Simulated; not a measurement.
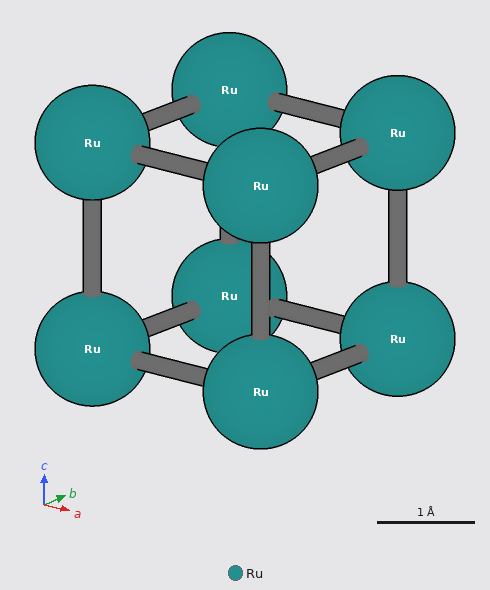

Figure 1. The structure (ball-and-stick view of the cell of the calculation, seen at an oblique angle). An atom can appear more than once, as a periodic image. Near neighbours in the periodic cell (some may lie outside the picture): Ru has 6 Ru at 2.24 Å.

## Ru: single-point calculation

Ru (1 atom in the cell), computed with DFT, LDA, plane waves, PAW, no spin polarisation.

## Input
```yaml
crystal:
  lattice:
    - [2.2389796063, 0.0, 0.0]
    - [0.0, 2.2389796063, 0.0]
    - [0.0, 0.0, 2.2389796063]
  atoms:
    - { symbol: Ru, position: [0.0, 0.0, 0.0] }
kpoints:
  mp_grid: { grid: [17, 17, 17] }
scf:
  occupations: { method: fermi_dirac, width: 0.1 }
  lower_state_search: standard
hamiltonian:
  xc: lda
  pseudopotentials: { kind: paw }
output:
  forces: true
  stress: true
  eigenvalues: true
  populations: true
  write_density: true
  write_potential: true
  elf: true
  volumetric_format: npy
```

Launched with:
```bash
dft run input.yaml --threads 1 --pin off --max-ram 2048MiB --backend cpu --events-out ev --progress --plain --runs-dir out
```

## Log
```
Engine: dft, aarch64-unknown-linux-gnu
Pseudopotentials: kind: paw
Pseudopotential: Ru, paw, valence charge 16, recommended cutoff 420 eV (normal), Ru.paw
Functional definition: SPW92
  exchange = slater_x
  correlation = pw_c
Crystal: 1 atoms, lattice volume = 11.224 Å³
Basis set: ecut = 420 eV, 203 PW (Γ)
Bands: 12, of which v1, the nominal top of the filled ones, is band 8 counted from 1 (7 counted from 0)
Symmetry: 48 space group operations
Space group: Pm-3m (ITA 221), of the structure as read, at distance tolerance 2.2e-5 Å
k-points: 165 of 4913
Non-local potential: Ru, projectors of the file, l = 0: 3, l = 1: 2, l = 2: 2, l = 3: 1
PAW form: soft (Blöchl's): semilocal exchange-correlation on the pseudo side does not see the compensation charge
PAW frozen core: Ru, regenerated for the run's functional, and the local potential with it (the file was generated under x = pbe(κ = 0.804, μ = 0.2195149727645171), c = pbe(β = 0.06672455060314922))
PAW one-centre angular grid: Ru, 590 points (default); XC on 64 Gauss nodes
Initial density: superposition of atomic densities (neutral atoms: chi_scale 0, normalization atom), corrected by the library's trained network
Initial wavefunctions: pseudopotential atomic-orbital guess
Functional: x = slater, c = lda
SCF iter   1: F=—  HF=-5755.798134 eV  |F-HF|=—  |Δ(HF+E_count)|=         —  Δρ=2.23e-2  dr2=4.16e-2  ethr=1.77e-3  ⟨swp⟩=5.1  Hψ=11267  notcnv=0
preconditioner: auto → none  [metal: Δε(μ)=0.048 eV  Ē_g=13.760 eV  σ=0.100 eV  W_gap=0.12  n_scr=6 (ndim 8)  ℏωp=31.3 eV  f_vac=0.000  D(μ)=0.85/eV (n_scr^D=6)  sad-step TF]
SCF iter   2: F=—  HF=-5755.787301 eV  |F-HF|=—  |Δ(HF+E_count)|=   1.08e-2  Δρ=1.11e-2  dr2=1.04e-2  ethr=2.60e-4  ⟨swp⟩=1.6  Hψ=3462  notcnv=0
SCF iter   3: F=—  HF=-5755.786011 eV  |F-HF|=—  |Δ(HF+E_count)|=   1.29e-3  Δρ=1.15e-3  dr2=6.43e-5  ethr=6.50e-5  ⟨swp⟩=2.2  Hψ=2965  notcnv=0
SCF iter   4: F=—  HF=-5755.786111 eV  |F-HF|=—  |Δ(HF+E_count)|=   9.94e-5  Δρ=2.14e-4  dr2=3.79e-6  ethr=4.02e-7  ⟨swp⟩=2.4  Hψ=2983  notcnv=0
iter 5 did not close the SCF: its close was put off for the readings that it lacked (scf_convergence_deferred on its scf_iter line)
SCF iter   5: F=-5755.786110 eV  HF=-5755.786110 eV  |F-HF|=6.59e-8  |Δ(HF+E_count)|=   4.26e-7  Δρ=3.06e-5  dr2=7.84e-8  ethr=2.37e-8  ⟨swp⟩=2.3  Hψ=3108  notcnv=0
SCF iter   6: F=-5755.786110 eV  HF=-5755.786110 eV  |F-HF|=1.12e-10  |Δ(HF+E_count)|=   3.36e-8  Δρ=9.00e-7  dr2=4.95e-11  ethr=4.90e-10  ⟨swp⟩=5.5  Hψ=11825  notcnv=0
SCF 1 converged in 6 iterations: F = -5755.786110 eV  dr2 = 4.95e-11
  greatest PAW one-centre occupation: 1.000 electrons in one spin orbital (limit 2), on the Ru atom at site 0 (counted from 0), in its partial waves of l = 0
```

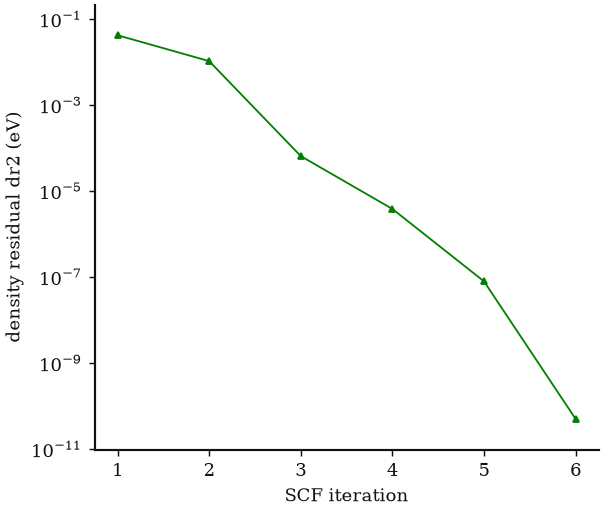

Figure 2. Convergence of the self-consistent field: density residual dr2 against the SCF iteration. The residual falls at every step.

```
SCF converged after 6 iterations
Free energy (F): -5755.786110 eV
Harris-Foulkes:  -5755.786110 eV  (|F-HF|=1.12e-10)
Internal energy: -5755.757478 eV  (E = F + TS)
E sigma→0 (E₀):  -5755.771794 eV
Entropy (-TS):   -0.028632 eV (-28.632 meV/atom)
Fermi energy:    29.648639 eV
--- Per-component energies (eV) ---
  E_band       = 28.782764
  E_kinetic    = 532.634989
  E_local      = -1154.944328  (includes V_loc(G=0)·N_el)
  E_nonlocal   = 355.543114
  E_hartree    = 385.072489
  E_xc         = -194.071070
  E_vxc        = -244.871311  (∫ρ·V_xc dr)
  E_paw        = -3344.867139  (= ΣΔE_a)
  E_vpaw       = -229.724647  (= ΣTr[D̂ρ^β])
  E_aug_tail   = -0.000211  (compensation charges beyond the density's cutoff)
  E_ewald      = -2335.697005
  E_core_change = 0.571685  (= ΣΔE_core)
  E_smearing   = -0.028632  (= −TS)
  E_closure    = 0.000000  (closes the sum)
  Σ components = -5755.786110   (vs F -5755.786110, Δ=0.00e0)
--- Forces (eV/Å), atoms counted from 1 ---
  atom   1  Ru     0.00000000     0.00000000     0.00000000
  max |Σ_I F_I| component: 1.23e-32 eV/Å
--- Stress (GPa, compression-positive) ---
      145.481636       0.000000       0.000000
       -0.000000     145.481636       0.000000
        0.000000       0.000000     145.481636
  P = ⅓ Tr σ = 145.4816 GPa (1454.816 kbar)
--- Band table (eV; the first three rows and the last of 165) ---
  k-point 0: bands = ["-44.4234", "-12.8880", "-12.8880", "-12.8880", "20.4034", "21.1461", "21.1461", "32.3913", "32.3913", "32.3913", "48.6496", "48.6496"]
  k-point 1: bands = ["-44.4080", "-12.9965", "-12.8788", "-12.8788", "20.5440", "21.1829", "21.3478", "32.1790", "32.1790", "32.4066", "47.9418", "48.9370"]
  k-point 2: bands = ["-44.3639", "-13.3017", "-12.8524", "-12.8524", "20.8576", "21.2896", "22.0274", "31.6075", "31.6075", "32.4512", "46.3323", "49.7313"]
  k-point 164: bands = ["-43.0718", "-14.9101", "-14.9076", "-14.9076", "21.7754", "21.8413", "21.8413", "35.6512", "35.6512", "37.3778", "46.5101", "47.2652"]
--- Löwdin populations: 1 site ---
  site symbol       q [e]
     0     Ru     15.9388
  spilling = 0.003826 (of n_electrons = 16.000000)
```

## File populations.tsv
```
# site	symbol	l	j	q
# orbitals = lowdin
# n_electrons = 16.000000
# spilling = 0.003826
0	Ru	0_4S	-	1.922938
0	Ru	0_5S	-	0.674346
0	Ru	1_4P	-	5.975256
0	Ru	2_4D	-	7.366243
```

## File rho_z.tsv
```
# z_ang	rho[e/angstrom^3]
# format = dft-planar-average/11
# lattice	2.238979606	0.000000000	0.000000000
# lattice	0.000000000	2.238979606	0.000000000
# lattice	0.000000000	0.000000000	2.238979606
# sites	1
# site	44	0.000000000	0.000000000	0.000000000
0.000000	2.813968e0
0.149265	2.667613e0
0.298531	2.255144e0
0.447796	1.676912e0
0.597061	1.107284e0
0.746327	6.954287e-1
0.895592	4.805588e-1
1.044857	4.013823e-1
1.194122	4.013823e-1
1.343388	4.805588e-1
1.492653	6.954287e-1
1.641918	1.107284e0
1.791184	1.676912e0
1.940449	2.255144e0
2.089714	2.667613e0
```

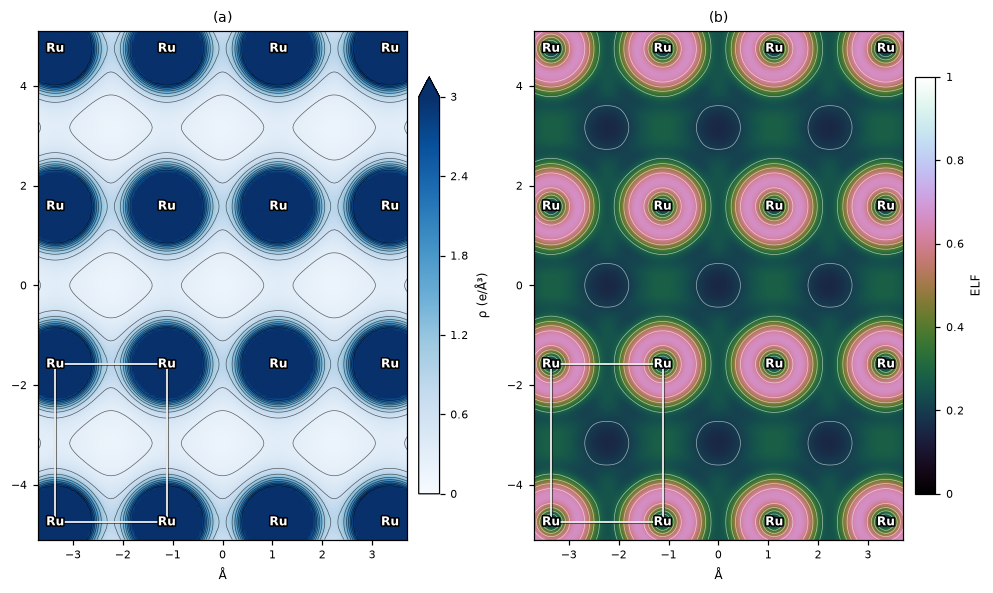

Figure 3. (a) valence electron density; (b) electron localisation function on the (011) plane of the conventional cell. The section cuts through Ru sites. Ru–Ru (2.24 Å): ρ at the midpoint is about 0.87 e/Å³; the ELF is about 0.25 at the midpoint (no shared electron pair). Away from the nuclei the density in this plane falls to 0.18 e/Å³ at its lowest. The strong features right at Ru lie inside the PAW spheres (semicore, d or f shells) and say nothing about bonding. The fields are those of the smooth PAW valence density.

## Results in brief

```json
{"quantity": "outcome", "value": "converged"}
{"quantity": "space group (tolerance 0.01 Å)", "value": "Pm-3m (221)"}
{"quantity": "electrons treated", "value": "16"}
{"quantity": "free energy", "value": "−5755.7861 eV"}
{"quantity": "Fermi energy", "value": "29.649 eV"}
{"quantity": "pressure", "value": "145.48 GPa"}
{"quantity": "largest force (length of the vector)", "value": "under 0.001 eV/Å"}
{"quantity": "hardware", "value": "1 thread of Arm Neoverse V1, 24 GiB of memory available, shared host"}
{"quantity": "wall time", "value": "2.3 s"}
{"quantity": "peak memory", "value": "0.27 GiB"}
```

## Remarks

Settings noted for this run: scf.lower_state_search = "standard". The cell is under a pressure of 145 GPa at this level, so it is not at its volume of zero pressure.
